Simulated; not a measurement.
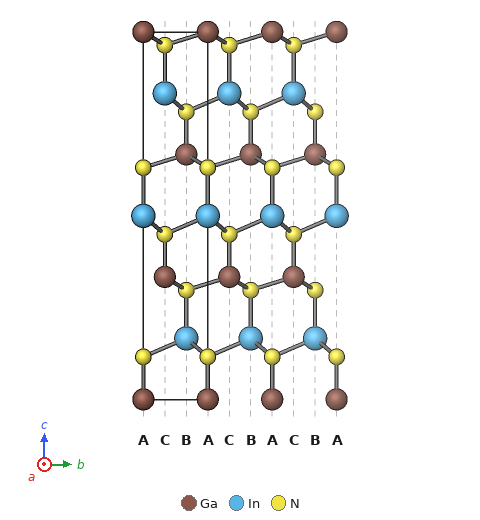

The picture looks along a close-packed row of the hexagonal mesh; c points upwards. The dashed lines mark the three columns A (0, 0), B (1/3, 2/3) and C (2/3, 1/3). The sequence starts with the first layer at or above the cell's origin.

The compound is InGaN2, taken as the input geometry of an electronic-structure calculation (not necessarily at equilibrium); the starting structure was generated, so it need not be a known form of this composition.

Q: Give the sequence of layers in one repeat, with element and column.

A: Ga(A) – N(A) – In(B) – N(B) – Ga(C) – N(C) – In(A) – N(A) – Ga(B) – N(B) – In(C) – N(C) (twelve layers in 16.57 Å).

Q: How are the N layers alone stacked?

A: N layers alone: ABCABC, the cubic close-packed type.

Q: Which positions between or in the N layers do the other atoms fill?

A: In: three tetrahedral sites; Ga: three tetrahedral sites, counted in one hexagonal cell.

Time and hardware: the PBE single point behind this (4 atoms in its input) took 2.9 s (wall time) on 4 threads of Arm Neoverse N1, with a peak memory of 0.39 GiB. The host was shared, and the program was a development build.
